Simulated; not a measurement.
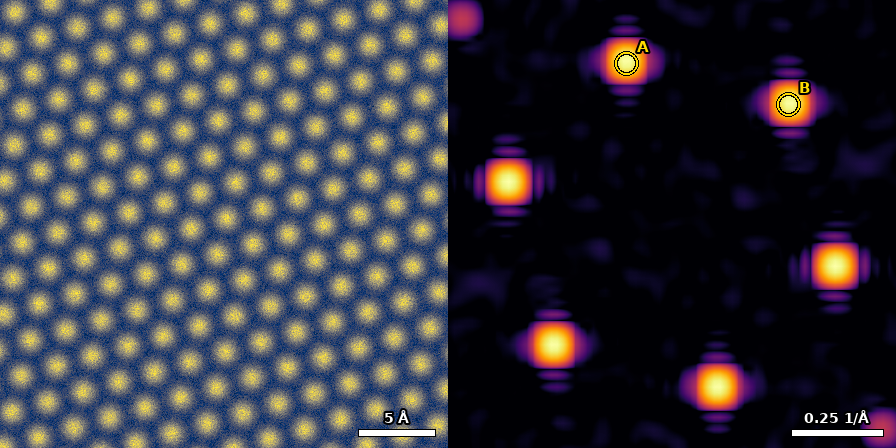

Dark-field STEM-like image of Ru (Im-3m, No. 229) along [111]. Simulated incoherent Z contrast: every atom adds Z^1.7 spread by a probe of 1.30 Å full width; channelling and multiple scattering are left out. The probe carries 25 % of its weight in a tail 2.5 times as wide. The display is stretched by a gamma of 0.8; percentages refer to the linear signal. Shot noise was added. Structure used: the input geometry of an electronic-structure calculation (not necessarily at equilibrium); the starting structure was generated, so it need not be a known form of this composition.

The right panel is the modulus of the image's Fourier transform on a logarithmic scale.

a = 3.033 Å, b = 3.033 Å, c = 3.033 Å, α = 90.00°, β = 90.00°, γ = 90.00°

Index the marked spots and give their plane spacings (the zone axis points at the viewer; indices equivalent by symmetry, or all signs reversed, are as good).

Answer. A: (0 -1 1), d = 2.14 Å; B: (-1 0 1), d = 2.14 Å. A and B enclose 60°, and every spot obeys the zone law hu + kv + lw = 0 for [111].

The run behind this needed 11 s on one thread of Intel Xeon Platinum 8259CL (Skylake/Cascade Lake). The command was `dft run input.yaml --threads 1 --pin off --max-ram 3584MiB --backend cpu --events-out ev --progress --plain --runs-dir out`. The host was shared, so the time is rough. The program was a development build.
